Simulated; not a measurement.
Structure (in its standard cell), the input geometry of an electronic-structure calculation (not necessarily at equilibrium); the starting structure was generated, so it need not be a known form of this composition:

Space group P6_3/mmc (No. 194). a = 2.705 Å, b = 2.705 Å, c = 4.344 Å, α = 90.00°, β = 90.00°, γ = 120.00°
```json
{"atom": "Rh", "site": "2d", "symmetry": "-6m2", "x": "0.3333", "y": "0.6667", "z": "0.7500"}
```

What does the kinematic electron diffraction pattern along [100] look like at 200 kV (B = 0.8 Å²)?

Answer. The spots form a rectangular net whose two shortest vectors correspond to d = 4.34 Å and 2.34 Å, 90.0° apart. They are 0 0 1 (itself extinct) and 0 1 0. The pattern has symmetry 2mm. A screw axis and a glide plane both extinguish reflections such as 0 0 1, 0 0 3, 0 0 5; reflections such as 0 3 -1, 0 3 1 are allowed by the space group but vanish because the atoms sit on special positions.

Strongest reflections with d > 0.80 Å, one of each family (|F|² from tabulated Gaussian fits of the electron scattering factors, times a small damping for the curvature of the Ewald sphere):

| hkl | d (Å) | I (strongest = 100) |
| --- | --- | --- |
| 0 0 2 | 2.172 | 100 |
| 0 1 1 | 2.062 | 68 |
| 0 1 0 | 2.343 | 28 |
| 0 1 3 | 1.232 | 20 |
| 0 0 4 | 1.086 | 18 |
| 0 2 1 | 1.131 | 16 |

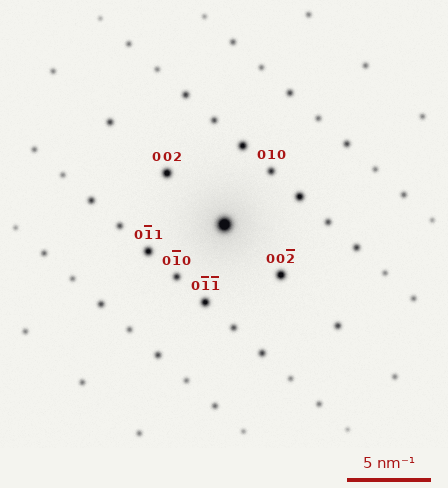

Calculated pattern, seen from the source side with [100] pointing towards the source.

The r2SCAN single point behind this (2 atoms in its input) needed 16 s on 2 threads (processor not recorded). The program was a development build.
